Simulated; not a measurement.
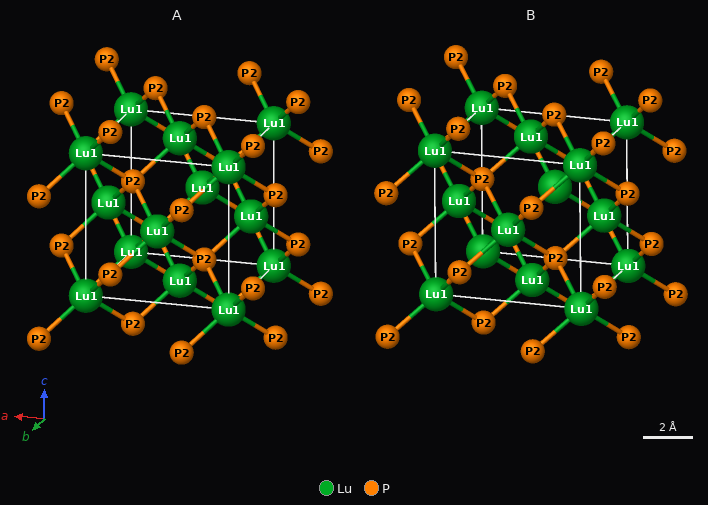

Two geometries of a crystal of LuP (built on the zincblende type): one is the relaxed structure, the other was perturbed away from it. Style: ball-and-stick. Shown: the conventional cell (4 times the calculation's cell), from a free direction. Lengths and directions refer to the drawn axes.

Theory: DFT PBE, scalar-relativistic, plane waves, PAW. Settings: plane-wave cutoff 420 eV; k-point mesh 10 × 10 × 10; occupations gaussian; smearing width 0.05 eV; no spin polarisation.

Which is the distorted one, and what does the distortion cost?

Structure B is the perturbed one. The cell is strained by +2.9 % along [1 1 1], +0.8 % along [2 −1 −1], +0.1 % along [0 1 −1] (volume +3.8 %) and atoms are displaced by 0.11 Å relative to the cell: Lu1 0.11 Å along [−2 3 1], P2 0.11 Å along [2 −3 −1]. No relaxation follows. Near-neighbour distances before and after: Lu–P 2.668 → 2.503 to 2.830 Å. The space group (tolerance 0.01 Å) goes from F-43m (No. 216) to P1 (No. 1). The energy rises by 98.7 meV per atom. The pressure goes from 0.0 to −0.9 GPa. The principal stresses (compression positive) are 5.1 GPa along [2 −1 −2], −2.7 GPa roughly along [1 3 −1], −5.1 GPa along [1 0 1]. The largest forces, 1.7 eV/Å, act on Lu1 and P2; on Lu1 it points along [1 −2 −1]. The forces point straight back along the displacements (cosine −0.98).

Wall-clock times with 2 atoms in the input: PBE single point, 38 s; PBE elastic-constant run, 97 s. They ran on 2 threads of Arm Neoverse V1. Launch command: `dft run input.yaml --threads 2 --pin off --max-ram 2662MiB --backend cpu --events-out ev --progress --plain --runs-dir out`. The times give a sense of scale, and aren't a controlled comparison. The hosts were shared, so the times are rough. The program was a development build.
